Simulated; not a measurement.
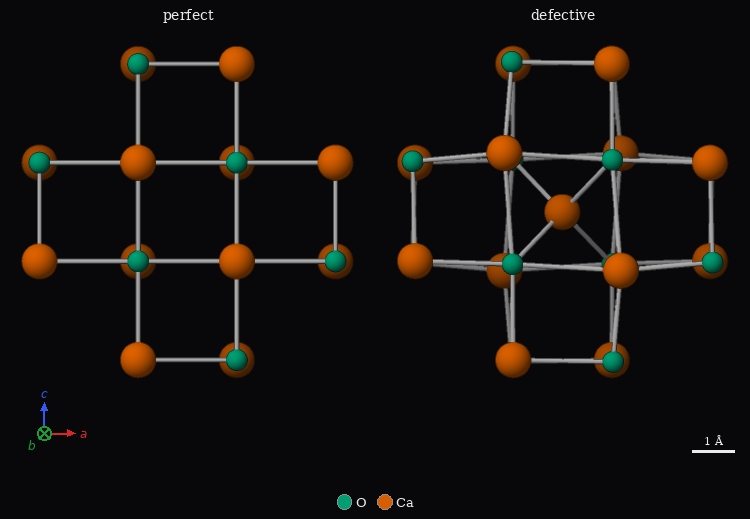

Left: perfect CaO. Right: the same region with one point defect, after relaxing the atoms in a supercell of 64 sites. A ball-and-stick model of the atoms within 4.6 Å of one point, in a slice 4.2 Å thick across the line of sight, seen along the b axis.

Theory: DFT, PBEsol, PAW, plane waves. Settings: plane-wave cutoff 420 eV; k-point mesh 1 × 1 × 1; mesh shifted by (0.25, 0.25, 0.25); collinear spin. Fermi-Dirac smearing of 0.01 eV. A uniform background neutralises the charged cell. The axes drawn are those of the host's conventional cell.

Which defect is it?

An extra calcium atom is put between the host's atoms (an interstitial).

The charge state of the cell is −1.

How does the lattice respond?

The Ca atom starts at a place that has, in the undisturbed host, about 4 Ca at 2.06 to 2.07 Å, 4 O at 2.06 to 2.07 Å around it and ends with 4 O at 2.14 to 2.15 Å, 4 Ca at 2.45 Å. Of the host's atoms, a calcium atom moves furthest from its site, by 0.39 Å. The cell's net moment is 1.00 μB.

Limits of the set-up: the cell is charged, on a uniform background, and energies carry no finite-size correction.

Timing: the PBEsol relaxation behind this (65 atoms in its input) took 8.4 s of wall time on one NVIDIA GB200 GPU, with 8 threads of Arm Neoverse V2. Command: `dft run in.yaml --threads 8 --pin off --max-ram 118750MiB --runs-dir r --events-out ev --progress --plain --backend cuda --devices 0, --max-vram 170GiB`. The machine was shared, and the program was a development build.
